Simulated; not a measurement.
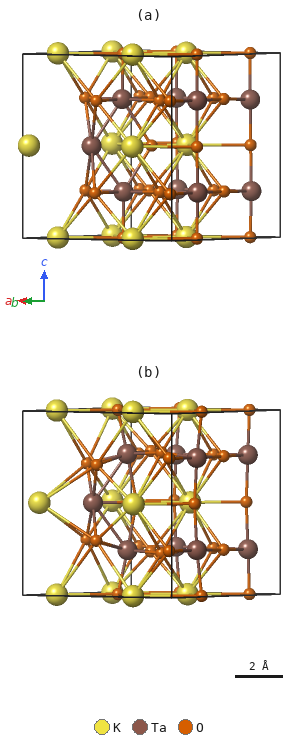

The structure of a defect cell of composition K8Ta9O24 (cell charge +1) before (top) and after (bottom) a relaxation, at one scale.

A ball-and-stick model of the cell of the calculation (origin shifted), seen from a free direction.

Theory: DFT, PBEsol, PAW, plane waves.

Input
```yaml
crystal:
  lattice:
    - [7.970878, 0.000000, 0.000000]
    - [0.000000, 7.970878, 0.000000]
    - [0.000000, 0.000000, 7.970878]
  atoms:
    - { symbol: K, position: [0.000568, 0.003861, 0.000679] }
    - { symbol: K, position: [0.999387, 0.996940, 0.501074] }
    - { symbol: K, position: [0.001018, 0.498632, 0.000870] }
    - { symbol: K, position: [0.002487, 0.499239, 0.501113] }
    - { symbol: K, position: [0.501289, 0.996889, 0.000168] }
    - { symbol: K, position: [0.501912, 0.000944, 0.500108] }
    - { symbol: K, position: [0.502076, 0.498956, 0.000509] }
    - { symbol: K, position: [0.612092, 0.615363, 0.500441] }
    - { symbol: Ta, position: [0.245185, 0.247126, 0.247613], spin: 0.286 }
    - { symbol: Ta, position: [0.252294, 0.251090, 0.750488], spin: 0.286 }
    - { symbol: Ta, position: [0.247659, 0.745458, 0.250642] }
    - { symbol: Ta, position: [0.250537, 0.752876, 0.746976] }
    - { symbol: Ta, position: [0.746812, 0.248871, 0.250704] }
    - { symbol: Ta, position: [0.747437, 0.252144, 0.750343] }
    - { symbol: Ta, position: [0.748263, 0.750282, 0.248291] }
    - { symbol: Ta, position: [0.754901, 0.752093, 0.745478] }
    - { symbol: Ta, position: [0.370612, 0.369699, 0.497318], spin: 0.286 }
    - { symbol: O, position: [0.242668, 0.253446, 0.997718] }
    - { symbol: O, position: [0.138963, 0.134385, 0.497618] }
    - { symbol: O, position: [0.251683, 0.749168, 0.997702] }
    - { symbol: O, position: [0.249365, 0.749227, 0.501564] }
    - { symbol: O, position: [0.750779, 0.249206, 0.000574] }
    - { symbol: O, position: [0.747653, 0.253083, 0.499237] }
    - { symbol: O, position: [0.754376, 0.753046, 0.998227] }
    - { symbol: O, position: [0.751407, 0.753349, 0.498444] }
    - { symbol: O, position: [0.999298, 0.250241, 0.249961] }
    - { symbol: O, position: [0.000743, 0.249532, 0.746407] }
    - { symbol: O, position: [0.001871, 0.749708, 0.249015] }
    - { symbol: O, position: [0.999080, 0.755558, 0.749895] }
    - { symbol: O, position: [0.498635, 0.250421, 0.252092], spin: 0.286 }
    - { symbol: O, position: [0.502571, 0.247386, 0.753888], spin: 0.286 }
    - { symbol: O, position: [0.498968, 0.751751, 0.247336] }
    - { symbol: O, position: [0.502948, 0.746339, 0.751844] }
    - { symbol: O, position: [0.251582, 0.000639, 0.249652] }
    - { symbol: O, position: [0.246505, 0.999270, 0.756113] }
    - { symbol: O, position: [0.249610, 0.504694, 0.245376], spin: 0.286 }
    - { symbol: O, position: [0.249186, 0.493058, 0.745369], spin: 0.286 }
    - { symbol: O, position: [0.749004, 0.001491, 0.251775] }
    - { symbol: O, position: [0.752513, 0.999836, 0.753520] }
    - { symbol: O, position: [0.750164, 0.497577, 0.246892] }
    - { symbol: O, position: [0.747789, 0.501282, 0.752119] }
  symmetry: { detect: false }
kpoints:
  mp_grid: { grid: [1, 1, 1], shift: [0.25, 0.25, 0.25] }
hamiltonian:
  xc: pbesol
total_charge: 1
magnetization:
  spin_polarized: true
scf:
  occupations: { method: fermi_dirac, width: 0.01 }
relax:
  f_tol: 0.03
  max_steps: 80
  escape_saddle: false
  adjacent_minimum: "off"
output:
  forces: true
  eigenvalues: true
  populations: true
  charged_corrections: { epsilon: 200 }
```

Run as
```bash
dft run in.yaml --threads 7 --pin off --max-ram 13300MiB --runs-dir r --events-out ev --progress --plain
```

Describe what moved and what it gained.

The largest move is that of O19, 0.66 Å along [1 1 0]. By element the largest moves are O 0.66 Å, K 0.46 Å, Ta 0.24 Å. The cell stays as it was. Some distances before and after: K2–O19 1.562 → 2.345 Å, Ta17–O19 2.632 → 1.907 Å, K8–O25 1.563 → 2.207 Å, K8–O36 3.641 → 3.108 Å. New near contacts form, among them: Ta17–O19 (2.63 → 1.91 Å). Among the angles between lasting bonds that change: Ta9–O19–Ta10 115.5° → 158.0°, K4–O19–K6 130.7° → 157.2°, K2–O19–Ta9 122.8° → 100.1°. After 8 geometry steps the energy has fallen by 17.881 eV per cell of the calculation. Largest force component: 18 eV/Å at the start, 0.017 eV/Å at the end. The program noted that the starting moments weren't kept. The run took 74 s on 7 threads of Arm Neoverse-V2, peak memory 1.6 GiB.

Limits of the set-up: the periodic images lie only 8.0 Å apart, so the values are limited by the cell's size; the cell is charged, on a uniform background, and energies carry no finite-size correction.
